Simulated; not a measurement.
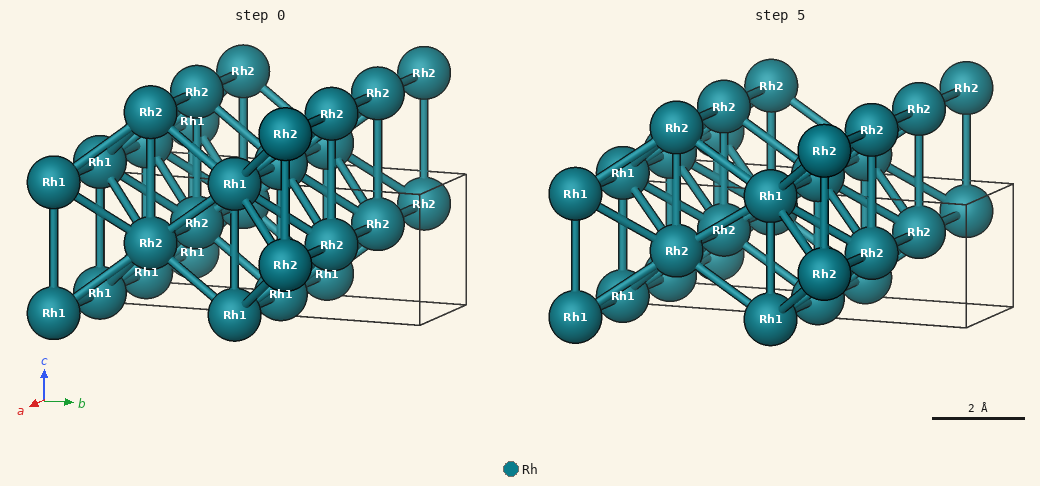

The structure of crystalline Rh (built on the Ga_63 type) (coarse preliminary run) before (left) and after (right) a relaxation, at one scale.

A ball-and-stick model of the conventional cell (2 times the calculation's cell), repeated 3 × 1 × 2 with one cell outlined, seen slightly off an axis. Lengths and directions refer to the drawn axes.

Case: Ga type (Cmcm, No. 63).

All numbers below come from an electronic-structure code, DFT PBE, scalar-relativistic, plane waves, PAW. Set-up: plane-wave cutoff 420 eV; k-point mesh 6 × 6 × 6; occupations gaussian; smearing width 0.1 eV; no spin polarisation; cell and atoms relaxed; force threshold 0.04 eV/Å; at most 70 steps.

### What changed between the two?

Over 4 accepted moves (5 points after the start) the energy falls by 143 meV per atom. The largest force component goes from 1.2 to 0.0019 eV/Å. Pressure: 15.12 GPa at the start and 0.06 GPa at the end. At 1 point the geometry stayed and the basis and grid were re-selected for the new cell (energy shift of 1.0 meV per atom at most each time). The largest moves relative to the cell, 0.032 Å, are those of Rh1 and Rh2. Rh2 goes along −b. Cell: a 2.648 → 2.710 Å (+2.3 %), b 7.424 → 8.066 Å (+8.7 %), c 2.895 → 2.724 Å (−5.9 %). Volume +4.7 %. Near-neighbour distances that change, for instance: Rh1–Rh1 2.895 → 2.724 Å, Rh1–Rh2 2.448 → 2.597 Å, Rh1–Rh1 (another image) 2.648 → 2.710 Å, Rh1–Rh2 (another image) 2.620 → 2.648 Å. The space group stays Cmcm (No. 63).

Timing: the PBE cell relaxation behind this (2 atoms in its input) took 7.6 s (wall time) on one thread (processor not recorded). The program was a development build.
